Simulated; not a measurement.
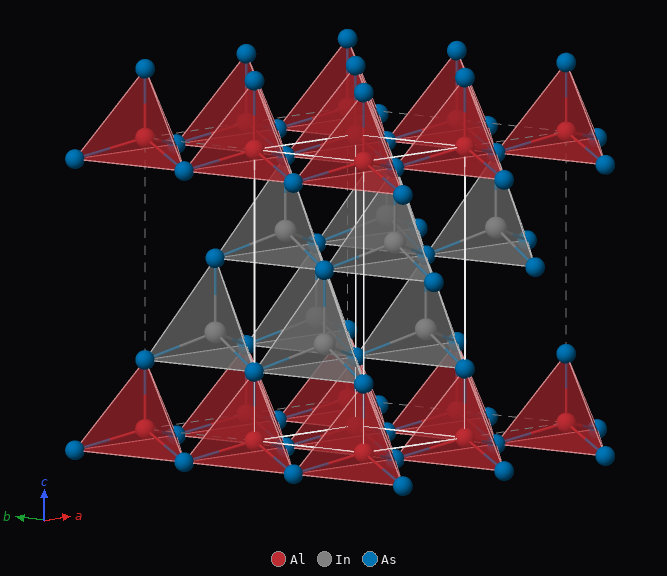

Drawn in the polyhedral manner and seen from a general direction. The structure is repeated 2×2×1 times; solid lines mark one conventional unit cell. Some atoms of the next cells are drawn as well.

AlIn$_{2}$As$_{3}$, space group P3m1 (No. 156), a = 4.22 Å, b = 4.22 Å, c = 10.34 Å, α = 90.00°, β = 90.00°, γ = 120.00°.

Computed with an electronic-structure code, DFT, PBE0, plane waves, PAW. Settings: cutoff 420 eV, a 6×6×2 mesh of k-points, no spin polarisation.

What does the calculation say: metal or gapped?

A semiconductor at this level, with a gap of 1.54 eV, direct.

State the hydrostatic pressure.

The computed pressure is -0.1 GPa, close to zero.

The model was built from a structure type filled with these elements by a generator (whether the compound takes this form wasn't checked). Earlier steps of the study may have refined or changed the cell and positions. A calculation with the program used it as input.

The PBE0 single point behind this (6 atoms in its input) took 56 s (wall time) on one NVIDIA H100 GPU, with 2 threads of AMD EPYC 7R13 (Zen 3). The host was shared, and the program was a development build.
